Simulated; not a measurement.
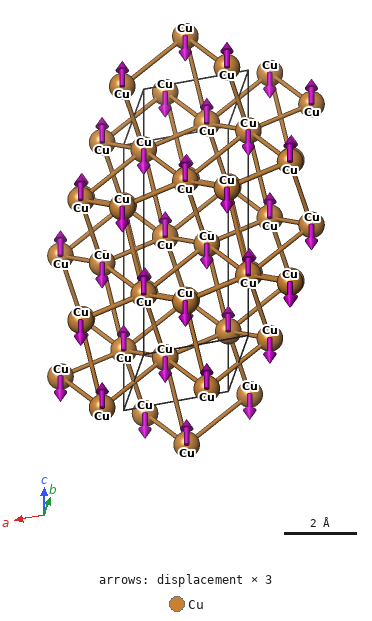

This is a relaxation of solid Cu (built on the grey arsenic (A7)_166 type) (coarse preliminary run). The starting structure is drawn; purple arrows show the displacements (the part carried along by the change of the cell is left out), magnified 3 times.

A ball-and-stick model of the conventional cell (3 times the calculation's cell), seen from a free direction. Lengths and directions refer to the drawn axes.

Case: grey arsenic (A7) type (R-3m, No. 166).

All numbers below come from DFT PBE, scalar-relativistic, plane waves, PAW.

Input file:
```yaml
crystal:
  lattice:
    - [1.5501307534, 0.8949684078, 2.8745316323]
    - [-1.5501307534, 0.8949684078, 2.8745316323]
    - [0.0, -1.7899368155, 2.8745316323]
  atoms:
    - { symbol: Cu, position: [0.22754, 0.22754, 0.22754] }
    - { symbol: Cu, position: [0.77246, 0.77246, 0.77246] }
basis:
  ecutwfc: 420
kpoints:
  mp_grid: { grid: [6, 6, 6] }
hamiltonian:
  xc: pbe
scf:
  occupations: { method: gaussian, width: 0.1 }
  lower_state_search: "off"
output:
  forces: true
  stress: true
  eigenvalues: true
relax:
  adjacent_minimum: "off"
  f_tol: 0.04
  max_steps: 70
  cell: { stress_tol: 0.4 }
```

### What did the optimiser do to the structure, and how much energy did it gain?

After 13 accepted moves (17 points after the start) the energy has fallen by 992 meV per atom. Largest force component: 4.7 eV/Å at the start, 0.00043 eV/Å at the end. Pressure: 37.97 GPa at the start and 0.02 GPa at the end. The line search rejected the trial step at point 7 of the run, counted from 0. The SCF was repeated 3 times at an unchanged geometry on a basis and grid sized afresh for the cell, which shifted the energy by 80.5 meV per atom at most. The largest moves relative to the cell, 0.28 Å, are those of Cu1 and Cu2. Cu1 goes along +c. Cell: a = b 3.100 → 2.591 Å (−16.4 %), c 8.624 → 12.369 Å (+43.4 %). Volume +0.2 %. Among the contacts that change: Cu1–Cu1 3.100 → 2.591 Å, Cu1–Cu2 2.075 → 2.547 Å, Cu1–Cu2 (another image) 2.556 → 2.547 Å. Bond angles that change, for instance: Cu2–Cu1–Cu2 96.7° → 61.1°, Cu2–Cu1–Cu2 93.4° → 118.9°, Cu2–Cu1–Cu2 164.8° → 180.0°. The space group, which depends on the tolerance, stays R-3m (No. 166).

The PBE cell relaxation behind this (2 atoms in its input) took 14 s (wall time) on one thread (processor not recorded). The program was a development build.
